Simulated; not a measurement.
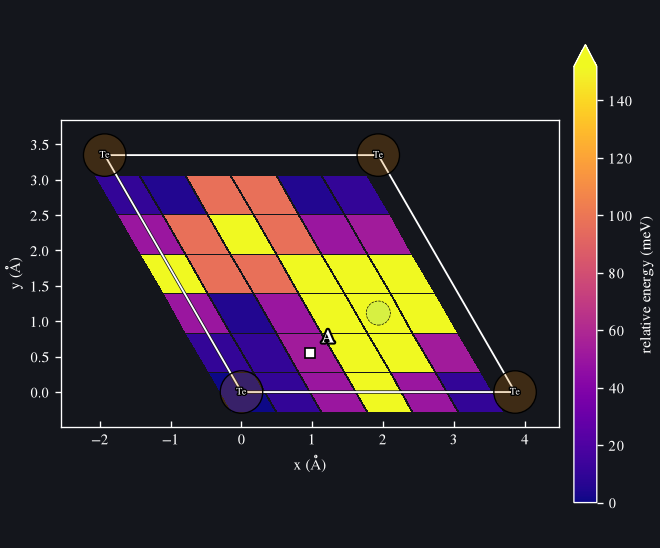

Br on a two-dimensional sheet of HfTe₂ of the 1H type (3 atoms of substrate and one adsorbate in a 1 × 1 cell). Br is moved over the surface cell; relaxed at each place: the height of the adsorbate's atoms; substrate rigid; the origin of the map has the adsorbate above Te2. Places are given modulo a cell vector. The map is drawn in real space over the plane of the surface. The grid has 6 × 6 points; 10 points were computed and 26 follow by symmetry. Energies are in meV, from the lowest grid point. The magnetic moment jumps between some neighbouring points. With one adsorbate in each 1 × 1 cell, its nearest image is 3.9 Å away, so neighbouring adsorbates interact. The calculation used DFT PBE+D3(BJ), scalar-relativistic, plane waves, PAW. Settings: cutoff 420 eV, k-mesh 9×9×1, gaussian smearing 0.05 eV, spin-polarised.

The picture shows one coloured cell a grid point, labelled circles for the atoms of the top layer and small ones for the second layer, the outline of one cell of the plane, one colour for all values above the top of the scale, the point A.

Which way does the force act at A, and how strong is it?

A, at (2/6, 1/6) of the cell vectors, is not a stationary point. The computed force is 0.13 eV/Å in the plane, pointing down and left in the picture (components −0.11 and −0.07 eV/Å).

PAW datasets: the set soft_1.

Timing: the run behind this (4 atoms in its input) took 53 min on 2 threads of Arm Neoverse N1. The command was `dft run input.yaml --threads 2 --pin off --max-ram 6144MiB --backend cpu --events-out ev --progress --plain --runs-dir out`. The host was shared, and the program was a development build.
